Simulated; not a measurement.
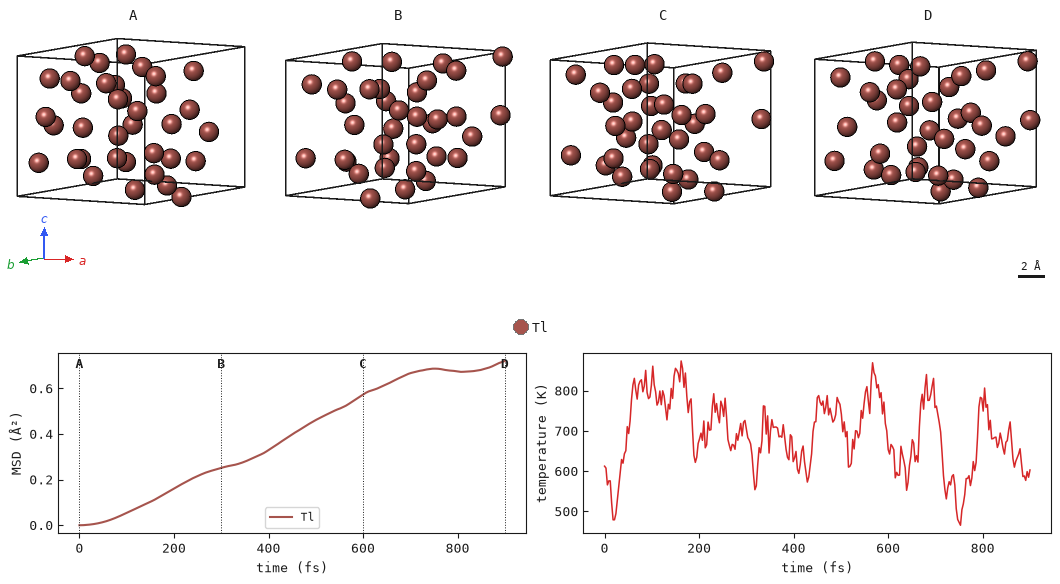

First-principles dynamics of a 36-atom cell of Tl, 900 fs long. It starts from the last geometry of an earlier run, with fresh velocities. Frames (A at 0 fs, B at 300 fs, C at 600 fs, D at 900 fs) and the history of the run. Style: spheres-only. Shown: the simulation cell, from a free direction. Atoms that leave the cell re-enter on the other side.

The calculation used DFT PBEsol, scalar-relativistic, plane waves, PAW. Settings: plane-wave cutoff 420 eV; k-point mesh 1 × 1 × 1; Fermi-Dirac smearing 0.1 eV; low-accuracy preset; Langevin thermostat and barostat (NPT); set temperature 630 K; time step 3 fs; friction 0.01 per fs; target pressure 10 GPa.

**What do the frames and curves show?**

Over the second half the temperature averages 683 K (spread ±88 K). The potential energy in the second half lies on average 11.9 meV per atom below the first frame. The mean pressure there is 10.1 GPa. The volume ends −7.7 % from the start. Root-mean-square distances from the starting positions over the second half, with the common drift of all atoms taken out: Tl 0.78 Å. Against the typical shortest distance between atoms in the first frame, about 2.9 Å these are large excursions, but over 900 fs one can't yet tell strong vibration from the start of diffusion. The conserved quantity stays between −0.075 and 0.028 meV per atom of its start. A straight-line fit has a slope that amounts to +0.032 meV per atom over 900 fs (under 0.1 % of the mean kinetic energy), its mean offset in the second half is under 0.1 %, and the ripple about the line is 0.1 % of the kinetic energy's fluctuation. With a drift under 2 % and a ripple under 7 %, the integration is accurate.

Limits of the set-up: the k-point mesh may be coarse for a cell with partly filled bands; the program's low-accuracy preset was used.

The PBEsol dynamics run behind this (36 atoms in its input) took 19 min of wall time on 4 threads of Intel Xeon Platinum 8259CL (Skylake/Cascade Lake), with a peak memory of 1.3 GiB. Launch command: `dft run input.yaml --threads 4 --pin off --max-ram 10240MiB --backend cpu --events-out ev --progress --plain --runs-dir out`. The host was shared, so the time is rough. The program was a development build.
